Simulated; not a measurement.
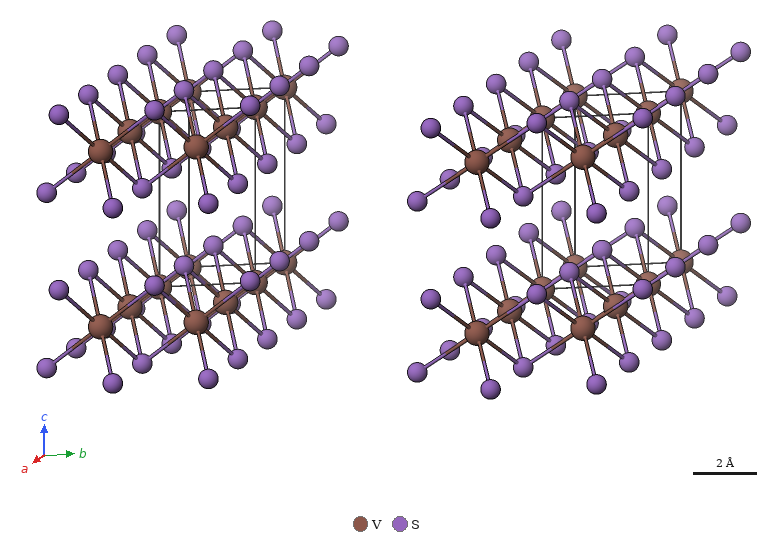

Two geometries of a crystal of VS$_{2}$ (a generated structure, set up in P-3m1), drawn at one scale. One is the start of a relaxation, the other its converged end. Style: ball-and-stick. Shown: the cell of the calculation, repeated 3 × 1 × 1 with one cell outlined, slightly off an axis.

Theory: Kohn-Sham DFT of a periodic cell, PBEsol, built-in PAW. (plane-wave cutoff 420 eV; k-point mesh 7 × 7 × 4; occupations fermi-dirac; smearing width 0.05 eV; collinear spin; cell and atoms relaxed; force threshold 0.01 eV/Å; at most 40 steps)

> Which geometry has the lower energy?

The left one is the relaxed one. The run lets cell and atoms move. The energy falls by 0.539 eV per cell of the calculation in 5 accepted moves (6 points after the start). The largest force component goes from 0.88 to 0.0018 eV/Å. Pressure: −12.12 GPa at the start and 0.01 GPa at the end. The SCF was repeated once at an unchanged geometry on a basis and grid sized afresh for the cell, which shifted the energy by 1.0 meV per cell of the calculation at most. The largest moves relative to the cell, 0.022 Å, are those of S atoms. V stays in place. The drawn cell changes as follows: a = b 3.464 → 3.126 Å (−9.8 %), c 5.588 → 5.727 Å (+2.5 %); the volume changes by −16.6 %. Near-neighbour distances that change, for instance: S–V 2.446 → 2.325 Å. Bond angles that change, for instance: S–V–S 89.8° → 95.5°, V–S–V 90.2° → 84.5°, S–V–S 90.2° → 84.5°. The space group stays P-3m1 (No. 164). The program noted that the starting moments weren't kept. The run may lie on a higher electronic state than the lowest, so the end point isn't shown to be the ground-state structure. The run took 26 s on 2 threads of Arm Neoverse V2, with other jobs on the host, peak memory 0.36 GiB.

Limits of the set-up: layers or molecules are held without a dispersion correction, so their spacing is unreliable; only the magnetic order of this start and cell was tried (total moment 0.0 μB per cell).
